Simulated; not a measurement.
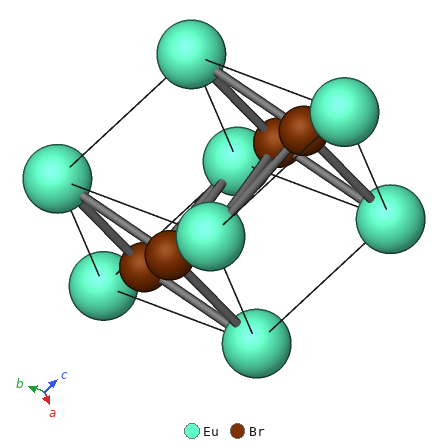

System: EuBr₂, space group I4/mmm (No. 139) (cell built by us, not taken from a database). The picture shows the cell.

The given structure:
```
CELL_PARAMETERS angstrom
-1.92652 1.92652 7.20697
1.92652 -1.92652 7.20697
1.92652 1.92652 -7.20697
ATOMIC_POSITIONS crystal
Eu 0.00000 0.00000 0.00000
Br 0.38028 0.38028 0.00000
Br 0.61972 0.61972 0.00000
```

Input of one of the runs behind the figure:
```
crystal:
  lattice:
    - [-1.9265194869, 1.9265194869, 7.2069716206]
    - [3.8530389739, -3.8530389739, 14.4139432413]
    - [1.9265194869, 1.9265194869, -7.2069716206]
  atoms:
    - { symbol: Eu, position: [0.0, 0.0, 0.0], spin: 7.0 }
    - { symbol: Br, position: [0.3802772223, 0.1901386111, 1.0] }
    - { symbol: Br, position: [0.6197227777, 0.3098613889, 1.0] }
    - { symbol: Eu, position: [0.0, 0.5, 0.0], spin: -7.0 }
    - { symbol: Br, position: [0.3802772223, 0.6901386111, 1.0] }
    - { symbol: Br, position: [0.6197227777, 0.8098613889, 1.0] }
basis:
  ecutwfc: 420
  ecutrho_ratio: 4
kpoints:
  mp_grid: { grid: [8, 4, 8] }
hamiltonian:
  xc: pbe
  hubbard: { sites: [{ species: Eu, l: f, u_eff: 6.0 }] }
scf:
  occupations: { method: gaussian, width: 0.05 }
  lower_state_search: "off"
output:
  forces: true
  stress: true
  eigenvalues: true
  populations: true
  hubbard: { sites: [{ species: Eu, l: f }] }
magnetization:
  spin_polarized: true
checkpoint:
  read: start.run
  write: ck
  compress: false
  write_wavefunctions: false
  write_every: 100000
```

Launched with:
```bash
dft run input.yaml --threads 2 --pin off --max-ram 2662MiB --backend cpu --events-out ev --progress --plain --runs-dir out
```

How it was computed, with an electronic-structure code: plane-wave density functional theory, PAW datasets, Gaussian smearing 0.05 eV: magnetic starts at the geometry given; energies counted from the first row's state on a like mesh; signs (u up, d down) over the magnetic atoms in order; propagation vectors in reciprocal vectors of the given cell. Level: PBE, collinear spin. Hubbard U_eff: Eu 6 eV.

```tsv
setting	value
PAW set	soft_2
wave cutoff	420 eV
k mesh of first row	8×8×8
```

Key: 1 = ferromagnetic (signs u); 2 = no spin polarisation; 3 = antiferromagnetic, doubled cell, propagation vector 0, 0, 1/2 (signs ud); 4 = antiferromagnetic, doubled cell, propagation vector 0, 1/2, 0 (signs ud); 5 = antiferromagnetic, doubled cell, propagation vector 1/2, 1/2, 1/2 (signs ud); 6 = small parallel starting moments (signs u).

What does the calculation give for the energy relative to the first start of each magnetic start?

Among these starts the lowest are no. 1, no. 5 and no. 6, which are equal within what the calculation resolves; the next, no. 4, is 1 meV/atom higher.

| magnetic start | energy relative to the first start (meV/atom) | largest moment (μB) | pressure (GPa) | gap on the k mesh (eV) |
| --- | --- | --- | --- | --- |
| no. 1 | 0 | 6.935 | −0.01 | 2.071 |
| no. 2 | 3442 | 0.000 | −1.55 | 0.000 |
| no. 3 | 2 | 6.929 | 0.02 | 2.411 |
| no. 4 | 1 | 6.932 | 0.01 | 2.386 |
| no. 5 | 0 | 6.935 | −0.01 | 2.075 |
| no. 6 | 0 | 6.935 | −0.01 | 2.072 |

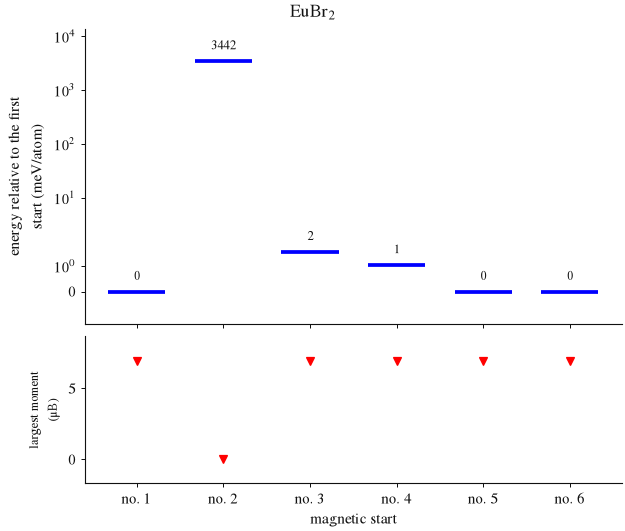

The energy axis is linear near zero and logarithmic beyond.

Cost: 6 of the runs behind this (inputs of 3 to 6 atoms) took 17 to 93 s of wall time each (median 67 s), on 2 threads of Arm Neoverse N1. Among them: PBE+U single point (2 runs, 3 to 6 atoms), 32 to 57 s each; PBE+U fixed-volume relaxation (3 atoms), 77 s. This isn't a like-for-like benchmark. The hosts were shared, so the times are rough. The program was a development build.
